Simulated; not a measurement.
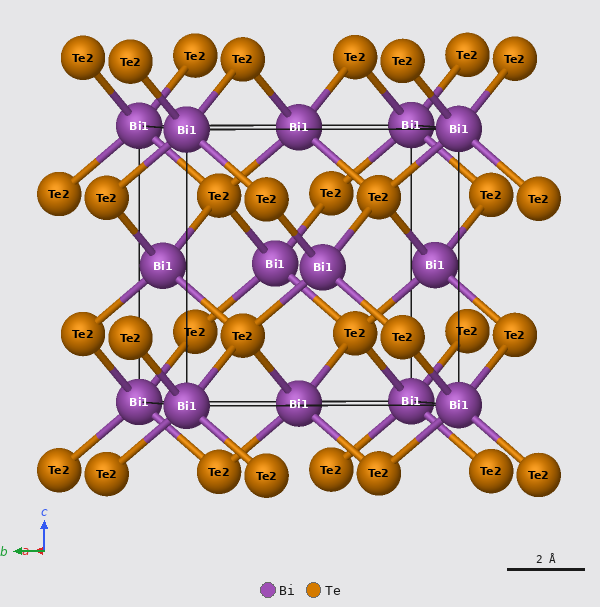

Reference structure: crystalline BiTe (built on the zincblende type). A ball-and-stick model of the conventional cell (4 times the calculation's cell), seen from a free direction. Lengths and directions refer to the drawn axes.

Computed with DFT r2SCAN, scalar-relativistic, plane waves, PAW. Settings: plane-wave cutoff 500 eV; k-point mesh 8 × 8 × 8; occupations gaussian; smearing width 0.05 eV; no spin polarisation.

The variant: The cell is strained by +1.5 % along [0 1 −1], −1.5 % along [0 1 1], none along the third axis (volume 0.0 %), the atoms keeping their fractional coordinates. No relaxation follows.

What is the effect?

Energy change: −2.1 meV per atom. Pressure: 0.0 GPa before, 0.0 GPa after. The principal stresses (compression positive) are 0.4 GPa along [0 1 −1], 0.1 GPa along a, −0.4 GPa along [0 1 1]. The largest forces, 0.039 eV/Å, act on Bi1 and Te2. Among the bonded contacts that change: Bi–Te 3.115 → 3.084 to 3.146 Å. The space group (tolerance 0.01 Å) goes from F-43m (No. 216) to Imm2 (No. 44).

The changed structure in the same view:

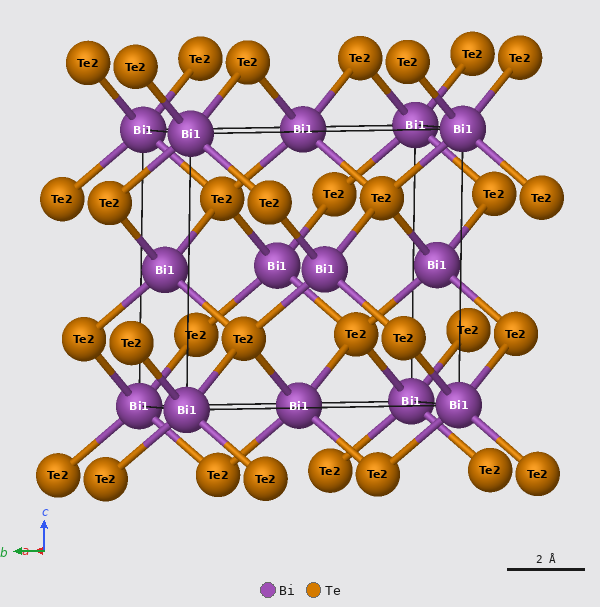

Run times: of two timed runs behind this (r2SCAN single point; inputs of 2 atoms), the shorter needed 6.3 s of wall time and the longer 21 s, on 2 threads of Arm Neoverse V1. Launch command: `dft run input.yaml --threads 2 --pin off --max-ram 2662MiB --backend cpu --events-out ev --progress --plain --runs-dir out`. The hosts were shared, so the times are rough. The program was a development build.
